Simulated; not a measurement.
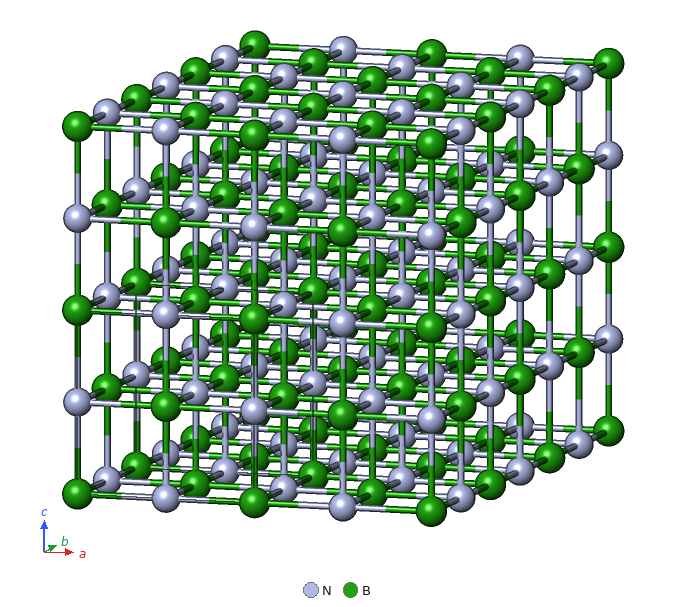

Shown here is a ball-and-stick view of the crystal, taken slightly off an axis. One drawn cell (a repeat of the simulation cell) is drawn solid; the view covers 2×3×2 cells.

BN, a = 3.49 Å, b = 3.49 Å, c = 3.49 Å, α = 90.00°, β = 90.00°, γ = 89.43°.

Setup: DFT, PBE, plane waves, PAW; a cutoff energy of 420 eV, k-points about 0.26 Å⁻¹ apart, Fermi-Dirac smearing of 0.02 eV, no spin polarisation.

Classify it as metallic or gapped, with the value.

Answer. A semiconductor at this level, with a gap of 1.11 eV, indirect; the smallest direct gap is 5.77 eV.

Would the cell expand or shrink if it could?

Answer. The computed pressure is 4.0 GPa (compressed: it would expand). The stress isn't hydrostatic: its largest component is 6.3 GPa in size.

The starting point was a structure type filled with these elements by a generator (whether the compound takes this form wasn't checked). The cell was then strained or its atoms displaced on purpose. It went into a calculation with the program.

Timing: the PBE single point behind this (2 atoms in its input) took 1.6 s (wall time) on 2 threads of Arm Neoverse V1. Launch command: `dft run input.yaml --threads 2 --pin off --max-ram 2211MiB --backend cpu --events-out ev --progress --plain --runs-dir out`. The host was shared, so the time is rough. The program was a development build.
